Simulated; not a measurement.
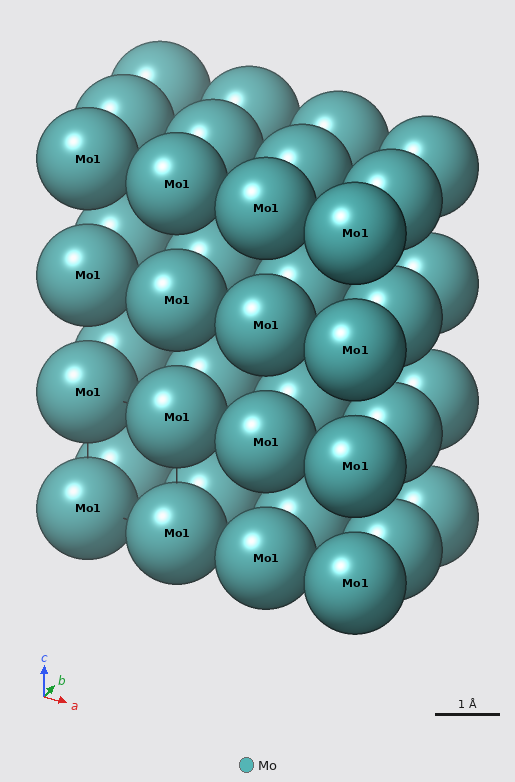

Fig. 1: The structure (spheres-only view of the cell of the calculation, repeated 3 × 2 × 3, seen slightly off an axis; atoms are numbered from 1 in the order of the input).

## Mo: a changed input and its effect

System: Mo (P6/mmm, 1 atom in the cell).
Method of run A: DFT, PBE, PAW with the program's default frozen-core files, scalar-relativistic, no spin polarisation.

Text and figures count atoms from 1; the logs count them from 0 in places.

## Input, run A
```yaml
crystal:
  lattice:
    - [2.021719807, 0.0, 0.0]
    - [-1.0108599035, 1.7508607122, 0.0]
    - [0.0, 0.0, 1.8982227102]
  atoms:
    - { symbol: Mo, position: [0.0, 0.0, 0.0] }
kpoints:
  mp_grid: { grid: [18, 18, 16] }
  band_path:
    path:
      - [0.0, 0.0, 0.0]
      - [0.5, 0.0, 0.0]
      - [0.3333333333, 0.3333333333, 0.0]
      - [0.0, 0.0, 0.0]
      - [0.0, 0.0, 0.5]
      - [0.5, 0.0, 0.5]
      - [0.3333333333, 0.3333333333, 0.5]
      - [0.0, 0.0, 0.5]
      - [0.5, 0.0, 0.5]
    npoints: 8
scf:
  occupations: { method: fermi_dirac, width: 0.08 }
hamiltonian:
  xc: pbe
  pseudopotentials: { kind: paw }
output:
  forces: true
  stress: true
  eigenvalues: true
  populations: true
  dos: { projected: true, de: 0.2, e_range: [-14, 8] }
```

Command:
```bash
dft run input.yaml --threads 1 --pin off --max-ram 2048MiB --backend cpu --events-out ev --progress --plain --runs-dir out
```

Hardware: 1 thread of Arm Neoverse V1, 24 GiB of memory available, shared host.

## Output, shortened to warnings, some set-up lines, iterations and results (run A)
```
Basis set: ecut = 420 eV, 133 PW (Γ), exchange–correlation on 30×30×30 points (8 copies of the dense FFT grid, shifted against one another)
Symmetry: 24 space group operations
k-points: 333 of 5184
Initial density: superposition of atomic densities (neutral atoms: chi_scale 0, normalization atom), corrected by the library's trained network
[...]
SCF iter   1: F=—  HF=-4944.595451 eV  |F-HF|=—  |Δ(HF+E_count)|=         —  Δρ=5.83e-1  dr2=1.51e1  ethr=1.77e-3  ⟨swp⟩=6.0  Hψ=25797  notcnv=0
SCF iter   2: F=—  HF=-4938.167712 eV  |F-HF|=—  |Δ(HF+E_count)|=    6.43e0  Δρ=2.07e-1  dr2=1.20e0  ethr=1.77e-3  ⟨swp⟩=4.1  Hψ=12519  notcnv=0  defer=2
SCF iter   3: F=—  HF=-4937.799275 eV  |F-HF|=—  |Δ(HF+E_count)|=   3.68e-1  Δρ=4.98e-2  dr2=4.43e-2  ethr=1.77e-3  ⟨swp⟩=2.9  Hψ=8526  notcnv=0  defer=1
SCF iter   4: F=—  HF=-4937.795840 eV  |F-HF|=—  |Δ(HF+E_count)|=   3.43e-3  Δρ=2.63e-3  dr2=9.53e-5  ethr=3.17e-4  ⟨swp⟩=1.5  Hψ=4652  notcnv=0  defer=1
SCF iter   5: F=—  HF=-4937.795935 eV  |F-HF|=—  |Δ(HF+E_count)|=   9.47e-5  Δρ=4.69e-4  dr2=5.66e-6  ethr=6.80e-7  ⟨swp⟩=2.0  Hψ=5822  notcnv=0  defer=1
SCF iter   6: F=-4937.795932 eV  HF=-4937.795932 eV  |F-HF|=3.15e-8  |Δ(HF+E_count)|=   2.49e-6  Δρ=3.77e-5  dr2=5.28e-8  ethr=7.14e-10  ⟨swp⟩=5.3  Hψ=23890  notcnv=0
SCF 1 converged in 6 iterations: F = -4937.795932 eV  dr2 = 5.28e-8
NSCF: frozen V_eff on 65 k-points
SCF converged after 6 iterations
Free energy (F): -4937.795932 eV
Harris-Foulkes:  -4937.795932 eV  (|F-HF|=3.15e-8)
Internal energy: -4937.790054 eV  (E = F + TS)
E sigma→0 (E₀):  -4937.792993 eV
Entropy (-TS):   -0.005878 eV (-5.878 meV/atom)
Fermi energy:    51.338955 eV
--- Per-component energies (eV) ---
  E_band       = 327.211716
  E_kinetic    = 514.080073
  E_local      = -191.349104  (includes V_loc(G=0)·N_el)
  E_nonlocal   = 169.092986
  E_hartree    = 124.845914
  E_xc         = -199.488367
  E_vxc        = -250.734522  (∫ρ·V_xc dr)
  E_paw        = -3215.728648  (= ΣΔE_a)
  E_vpaw       = -163.570820  (= ΣTr[D̂ρ^β])
  E_aug_tail   = 0.000049  (compensation charges beyond the density's cutoff)
  E_ewald      = -2139.242956
  E_smearing   = -0.005878  (= −TS)
  E_closure    = -0.000000  (closes the sum)
  Σ components = -4937.795932   (vs F -4937.795932, Δ=0.00e0)
--- Forces (eV/Å), atoms counted from 1 ---
  atom   1  Mo    -0.00000000    -0.00000000     0.00000000
  max |Σ_I F_I| component: 3.70e-32 eV/Å
--- Stress (GPa, compression-positive) ---
     1208.421152      -0.000000      -0.000000
        0.000000    1208.421152      -0.000000
       -0.000000      -0.000000    1208.985586
  P = ⅓ Tr σ = 1208.6093 GPa (12086.093 kbar)
--- Löwdin populations: 1 site ---
  site symbol       q [e]
     0     Mo     13.9002
  spilling = 0.007126 (of n_electrons = 14.000000)
```

The input of run B differs as follows (lines with − go, lines with + come):
```diff
-  pseudopotentials: { kind: paw }
+  pseudopotentials: { kind: all_electron, lapw: { basis_error: 0.001 } }
```

What does this change do to the results?

The total energies belong to different models, so their difference says nothing on which is more stable or more accurate. The pressure goes from 1208.61 to 1211.59 GPa. The SCF takes 5 iterations against 6. The plane waves at Γ go from 133 to 187. On the same kind of shared host run B took about 7.8 times as long. The two runs start from different initial densities, which also moves the count.

## Output, shortened to warnings, some set-up lines, iterations and results (run B)
```
Basis set: ecut = 516.3345658395427 eV, 187 PW (Γ), exchange–correlation at level 2
Symmetry: 24 space group operations
k-points: 333 of 5184
Initial density: superposition of atomic densities (chi_scale 0.1, normalization cell)
[...]
SCF iter   1: F=—  HF=-110159.612260 eV  |F-HF|=—  |Δ(HF+E_count)|=         —  Δρ=2.57e-2  dr2=1.04e-2  ethr=3.22e-5  ⟨swp⟩=3.4  Hψ=47969  notcnv=0
SCF iter   2: F=—  HF=-110159.603767 eV  |F-HF|=—  |Δ(HF+E_count)|=   8.49e-3  Δρ=1.53e-2  dr2=4.03e-3  ethr=3.22e-5  ⟨swp⟩=2.0  Hψ=18925  notcnv=0
SCF iter   3: F=—  HF=-110159.602069 eV  |F-HF|=—  |Δ(HF+E_count)|=   1.70e-3  Δρ=2.33e-3  dr2=9.59e-5  ethr=3.00e-7  ⟨swp⟩=2.0  Hψ=32260  notcnv=0
SCF iter   4: F=—  HF=-110159.602062 eV  |F-HF|=—  |Δ(HF+E_count)|=         —  Δρ=4.53e-4  dr2=3.74e-6  ethr=3.00e-7  ⟨swp⟩=2.0  Hψ=18881  notcnv=0
SCF iter   5: F=-110159.602065 eV  HF=-110159.602065 eV  |F-HF|=4.90e-9  |Δ(HF+E_count)|=   2.70e-6  Δρ=5.85e-5  dr2=7.05e-8  ethr=1.17e-8  ⟨swp⟩=2.0  Hψ=18890  notcnv=0
SCF 1 converged in 5 iterations: F = -110159.602065 eV  dr2 = 7.05e-8
NSCF: frozen V_eff on 65 k-points
SCF converged after 5 iterations
Free energy (F): -110159.602065 eV
Harris-Foulkes:  -110159.602065 eV  (|F-HF|=4.90e-9)
Internal energy: -110159.596410 eV  (E = F + TS)
E sigma→0 (E₀):  -110159.599238 eV
Entropy (-TS):   -0.005655 eV (-5.655 meV/atom)
Fermi energy:    56.854930 eV
--- Per-component energies (eV) ---
  E_band       = -3924.566681
  E_kinetic    = 114309.515080
  E_xc         = -3397.603251
  E_electrostatic = -221071.508239  (all electrons and nuclei)
  E_smearing   = -0.005655  (= −TS)
  E_closure    = 0.000000  (closes the sum)
  E_atoms      = -110166.923224  (free atoms, spherical and without spin; not in F)
  Σ components = -110159.602065   (vs F -110159.602065, Δ=0.00e0)
  Basis errors (estimates in eV, not in F): energy 4.0e-4 per atom: plane waves 3.6e-4 (2.0e-4 summed), levels above the bands 1.1e-100, relativity 6.8e-8, radial functions 4.0e-5, core shells 4.1e-12; eigenvalues (radial functions only) 8.0e-6; not estimated: angular momenta, meshes, grids; target …
--- Forces (eV/Å), atoms counted from 1 ---
  atom   1  Mo     0.00000000     0.00000000     0.00000000
  max |Σ_I F_I| component: 5.59e-31 eV/Å
--- Stress (GPa, compression-positive) ---
     1211.777589      -0.000000      -0.000000
        0.000000    1211.777589      -0.000000
       -0.000000      -0.000000    1211.227037
  P = ⅓ Tr σ = 1211.5941 GPa (12115.941 kbar)
--- Löwdin populations: 1 site ---
  site symbol       q [e]
     0     Mo     41.9021
  spilling = 0.002332 (of n_electrons = 42.000000)
```

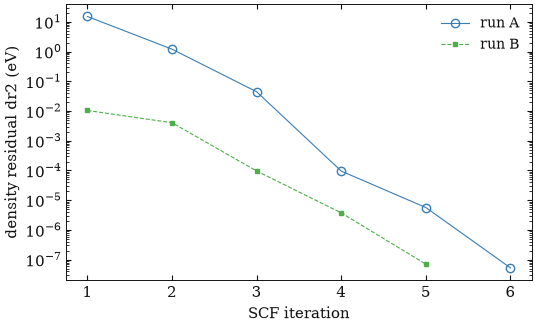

Fig. 2: Convergence of the two runs: density residual dr2 against the SCF iteration. Run A takes 6 iterations in all, and run B takes 5.

## The two runs side by side

```csv
quantity,run A,run B
outcome,converged,converged
free energy per atom (eV),−4937.7959,−110159.6021
"energy per atom, smearing taken to zero (eV)",−4937.7930,−110159.5992
pressure (GPa),1208.61,1211.59
largest force (eV/Å),0.000,0.000
SCF iterations,6,5
irreducible k-points,333,333
plane waves at Γ,133,187
wall time (shared host),3.5 s,28 s
```

For run A: The cell is under a pressure of 1209 GPa at this level, so it is not at its equilibrium volume. For run B: The cell is under a pressure of 1212 GPa at this level, so it is not at its equilibrium volume.
